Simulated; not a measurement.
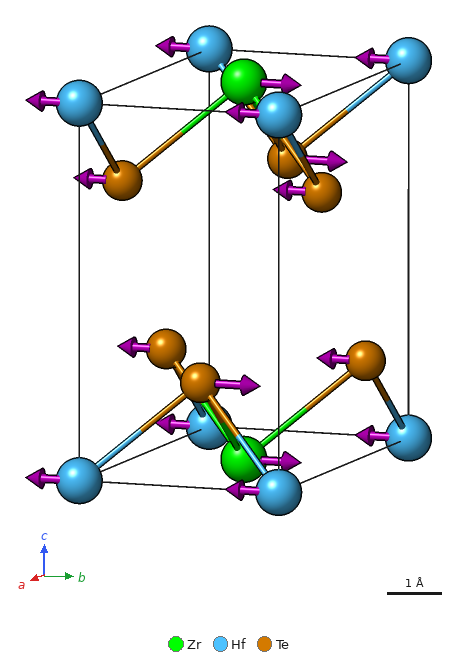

Normal modes of solid HfZrTe₄ (a generated structure), space group P2/m (No. 10), at the zone centre. The optical levels lie at 61, 66, 85, 85, 97, 97, 101, 102, 105, 119, 131, 135, 140, 181, 196 cm⁻¹. One mode is drawn. Displacements are drawn as purple arrows; their common scale and sign are arbitrary. The picture is a ball-and-stick view of the cell of the calculation, seen slightly off an axis.

These are results of DFT PBE, scalar-relativistic, plane waves, PAW, not measurements. (plane-wave cutoff 420 eV; k-point mesh 6 × 10 × 6; occupations fermi dirac; smearing width 0.15 eV; no spin polarisation)

The frequencies depend somewhat on the k-mesh and the smearing.

Q: To which level does it belong?

A: The level at 85 cm⁻¹. This is the A_u mode, optical level 3 of 15, counted from below, infrared-active by symmetry. The Te (2n) and Zr sublattices move against the Hf and Te (2m) sublattices, along b; the kinetic energy is shared as Te 68 %, Hf 20 %, Zr 12 %. In this calculation the crystal has no gap, so free carriers would screen its infrared response.

Limits of the set-up: without a dispersion correction the spacing of layers or molecules that only dispersion holds together is unreliable.

Run time: the PBE phonon run behind this needed 21 min of wall time on 4 threads of Arm Neoverse V2, with a peak memory of 4 GiB. The command was `dft run input.yaml --threads 4 --pin off --max-ram 8192MiB --backend cpu --events-out ev --progress --plain --runs-dir out`. The host was shared, so the time is rough. The program was a development build.
